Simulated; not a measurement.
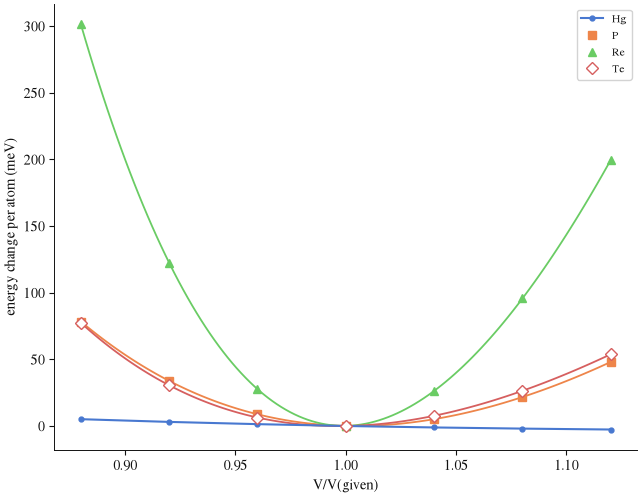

Energy change per atom against V/V(given), with one curve for each element, for Hg, P, Re and Te (all in space group Fm-3m (No. 225)).

Settings that differ: Hg: k mesh 8×8×8; P: k mesh 16×16×16; Re: k mesh 16×16×16; Te: k mesh 13×13×13; V(given) differs: Hg 108.76 Å³/atom, P 14.71 Å³/atom, Re 15.12 Å³/atom, Te 28.84 Å³/atom.

For Hg, the energy change per atom falls from 5.11 meV at V/V(given) 0.88 to −2.64 meV at 1.12. For P, the energy change per atom is 78.39 meV at V/V(given) 0.88 and 47.95 meV at 1.12; the lowest computed point is at V/V(given) 1.00 (0.00 meV), in a single well. For Re, the energy change per atom is 301 meV at V/V(given) 0.88 and 199 meV at 1.12; the lowest computed point is at V/V(given) 1.00 (0 meV). For Te, the energy change per atom is 77.43 meV at V/V(given) 0.88 and 53.77 meV at 1.12; the lowest computed point is at V/V(given) 1.00 (0.00 meV), and no other minimum shows.

Method: plane-wave DFT, scalar-relativistic PAW made under PBE with cores redone for the functional, no dispersion; the given relaxed cell is scaled uniformly, energy at zero smearing counts from the unscaled cell, pressure at the given Fermi-Dirac smearing is positive in compression. Level: revPBE, no spin polarisation.

```csv
setting,value
wave cutoff,420 eV
smearing width,0.1 eV
```

Keep in mind: no dispersion: the cell expands far past the measured one (Hg); the volumes run don't bracket the minimum of the energy, so any equilibrium value is extrapolated (Hg).

One of the inputs:
```
crystal:
  lattice:
    - [0.0, 1.8808010449, 1.8808010449]
    - [1.8808010449, 0.0, 1.8808010449]
    - [1.8808010449, 1.8808010449, 0.0]
  atoms:
    - { symbol: Re, position: [0.0, 0.0, 0.0] }
hamiltonian:
  xc: revpbe
  pseudopotentials:
    kind: paw
    paw:
      Re: "pseudopotentials/Re.paw"
basis:
  ecutwfc: 420
  fft_grid_basis: typed
kpoints:
  mp_grid: { grid: [16, 16, 16], shift: [0, 0, 0] }
magnetization:
  spin_polarized: false
scf:
  occupations: { method: fermi_dirac, width: 0.1 }
  lower_state_search: "off"
output:
  stress: true
```

Timing: 28 timed runs behind this (revPBE equation of state) took 0.3 to 1.4 s of wall time each (median 0.71 s), on 2 threads of various AMD EPYC and Intel Xeon processors (where recorded). Some hosts were shared, so the times are rough. The program was a development build.
